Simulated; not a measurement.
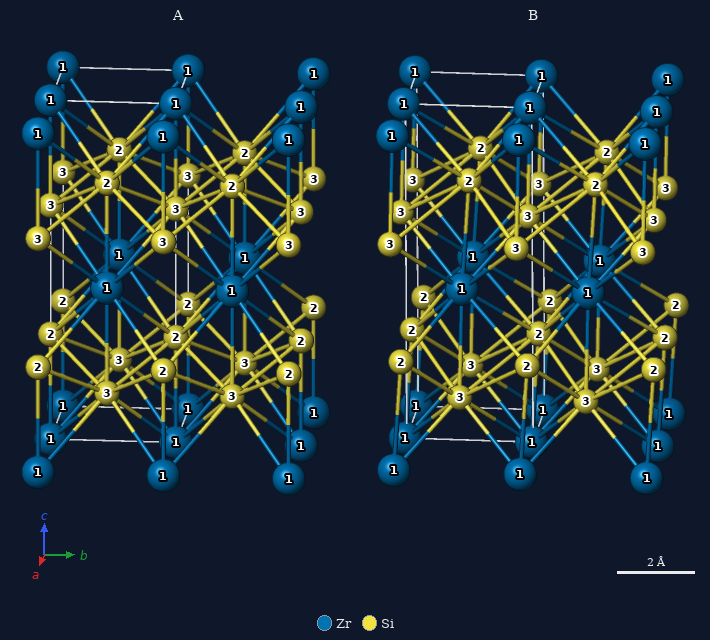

Two geometries of solid ZrSi₂ (built on the MoSi2 type): one is the relaxed structure, the other was perturbed away from it. A ball-and-stick model of the conventional cell (2 times the calculation's cell), repeated 2 × 2 × 1 with one cell outlined, seen from a free direction. Lengths and directions refer to the drawn axes.

Method: DFT PBE, scalar-relativistic, plane waves, PAW. Settings: plane-wave cutoff 420 eV; k-point mesh 14 × 14 × 14; occupations gaussian; smearing width 0.05 eV; no spin polarisation.

Q: Which one is perturbed?

A: Structure B is the perturbed one. The cell is strained by +1.5 % roughly along [1 2 0], −1.8 % along [2 −1 −1], none along the third axis (volume −0.3 %) and atoms are displaced by up to 0.21 Å (root mean square over those that move 0.17 Å) relative to the cell: Si2 0.21 Å along [0 3 1], Zr1 0.11 Å roughly along [−2 −1 0]. No relaxation follows. It costs 93.9 meV per atom. Pressure: 0.0 GPa before, 3.9 GPa after. The principal stresses (compression positive) are 8.2 GPa along [3 −2 −1], 2.5 GPa roughly along [3 2 1], 0.9 GPa along [0 3 −1]. The largest force is 1.3 eV/Å, on Si2, along [0 −2 −1]. The forces point straight back along the displacements (cosine −0.97). It is metallic before and after. Among the bonded contacts that change: Si–Si 2.572 → 2.455 to 2.891 Å, Si–Zr 2.905 → 2.668 to 3.014 Å, Si–Zr 2.843 → 2.893 to 2.983 Å. The space group (tolerance 0.01 Å) goes from I4/mmm (No. 139) to P1 (No. 1).

Wall-clock times with 3 atoms in the input: PBE single point, 48 s; PBE cell relaxation, 61 s. They ran on 2 threads of Arm Neoverse V1. Launch command: `dft run input.yaml --threads 2 --pin off --max-ram 2662MiB --backend cpu --events-out ev --progress --plain --runs-dir out`. The times give a sense of scale, and aren't a controlled comparison. The hosts were shared, so the times are rough. The program was a development build.
